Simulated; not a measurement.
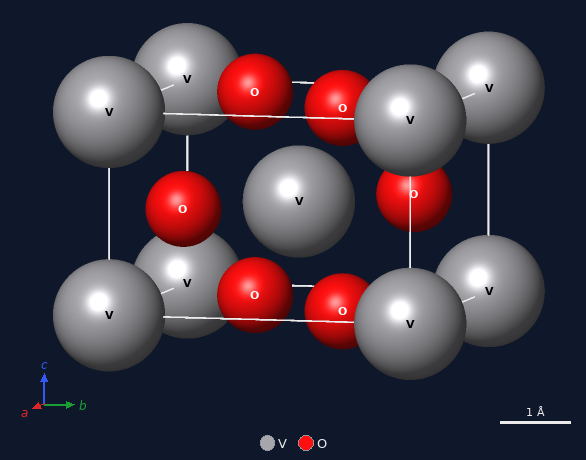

An orthographic spheres-only view of the structure, slightly off an axis. The wireframe shows the simulation cell.

```xyz
6
Lattice="4.4827 0.0000 0.0000 0.0000 4.4827 0.0000 0.0000 0.0000 2.9467" Properties=species:S:1:pos:R:3 pbc="T T T"
V     0.0000    0.0000    0.0000
V     2.2413    2.2413    1.4733
O     1.3627    1.3627    0.0000
O     3.1199    3.1199    0.0000
O     3.6041    0.8786    1.4733
O     0.8786    3.6041    1.4733
```

Computational set-up: DFT, PAW plane waves, r2SCAN+U, cutoff 500 eV, the zone sampled with 5×5×8 points, Fermi-Dirac smearing of 0.1 eV, U_eff = 2.65 eV on V d, collinear spins. The state is ferromagnetic.

Question: Give the Bader charge of each element.

Answer: V +2.30 e; O -1.15 e.

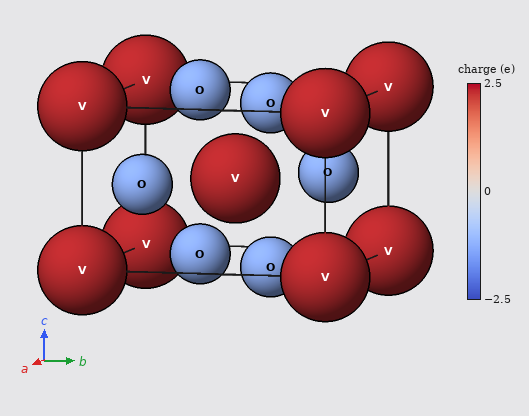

The atoms coloured by those charges.

Where the cell comes from: a generated cell, made by putting these elements into a known structure type (the compound may or may not exist in this form). No relaxation was applied. It went into a calculation with the program.

Time and hardware: the run behind this (6 atoms in its input) took 51 s of wall time on one thread of Intel Xeon 6975P-C (Granite Rapids). Launch command: `dft run input.yaml --threads 1 --pin off --max-ram 2560MiB --backend cpu --events-out ev --progress --plain --runs-dir out`. The host was shared with other jobs. The program was a development build.
